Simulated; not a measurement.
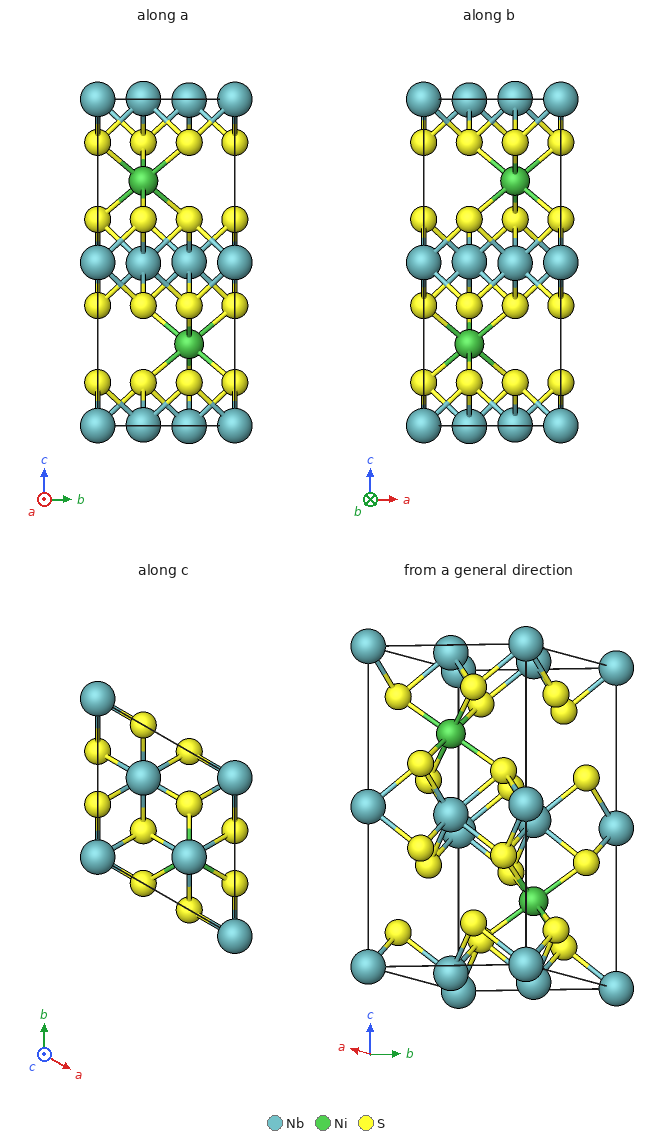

Ball-and-stick model, viewed along the a axis, along the b axis, along the c axis and from a general direction. The lines enclose the conventional unit cell; boundary atoms appear with their images.

Connected in the drawing: Nb–S up to 3.11 Å, Ni–S up to 2.98 Å (cut-off distances).

Question: Formula?

Answer: Nb3NiS6. The cell holds 6 Nb, 2 Ni, 12 S, counting shared atoms by their share.

Question: Which atoms are bonded to Ni?

Answer: Six S in an octahedral arrangement. Not all metal-metal contacts are counted.

Question: Describe the environment of the S atoms.

Answer: Each S has three Nb and one Ni.

Question: How do the bonded atoms link up through the crystal?

Answer: The bonds build a three-dimensional framework.

Provenance: a structure as deposited in the Crystallography Open Database. Earlier steps of the study may have refined or changed the cell and positions. The program was used for an electronic-structure calculation on it.

The run behind this (20 atoms in its input) took 2.8 min of wall time on 4 threads of Intel Xeon Platinum 8259CL (Skylake/Cascade Lake), with a peak memory of 2.9 GiB. The host was shared, and the program was a development build.
